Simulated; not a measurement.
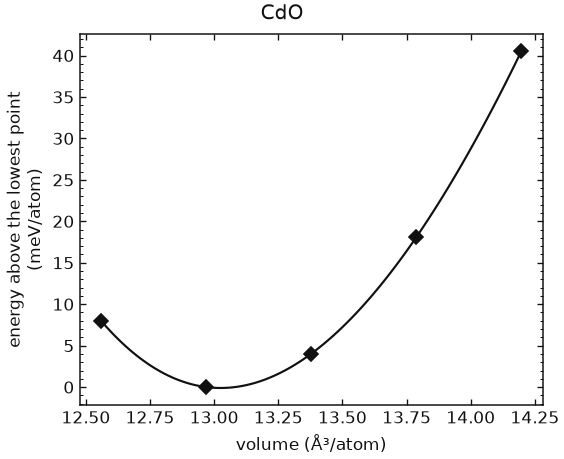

The picture above shows the energy above the lowest point against volume for CdO, space group Fm-3m (No. 225) (one of a set of cubic test structures, which need not be the stable phase).

How it was computed, with a development build: equation of state of a cubic crystal from periodic Kohn-Sham density functional theory without spin, third-order Birch-Murnaghan fit to the free energies; pressure corrected for the finite basis. Level: HSE06.

- structure type: rock salt
- atoms in cell: 2
- space group number: 225
- lattice centring: face-centred primitive
- k mesh: 4×4×4
- occupation method: Fermi–Dirac
- occupation width: 0.05 eV
- wave cutoff: 700 eV
- datasets: hard PAW
- density tolerance: 1e-10 eV
- bands: 17
- density cutoff ratio: 4
- search for lower states: default
- exchange singularity: regularized

From this curve and the settings, what does the calculation give for the pressure at the same points?

The pressure falls from 5.8 GPa at volume 12.56 Å³/atom to −10.2 GPa at 14.20 Å³/atom, and changes sign near 13.03 Å³/atom.

```json
{"volume (Å³/atom)": "12.56", "pressure (GPa)": "5.8"}
{"volume (Å³/atom)": "12.97", "pressure (GPa)": "0.6"}
{"volume (Å³/atom)": "13.38", "pressure (GPa)": "-3.7"}
{"volume (Å³/atom)": "13.79", "pressure (GPa)": "-7.2"}
{"volume (Å³/atom)": "14.20", "pressure (GPa)": "-10.2"}
```

Keep in mind: coarse k-mesh, values are not converged in k; pseudopotentials made with PBE, not this functional.
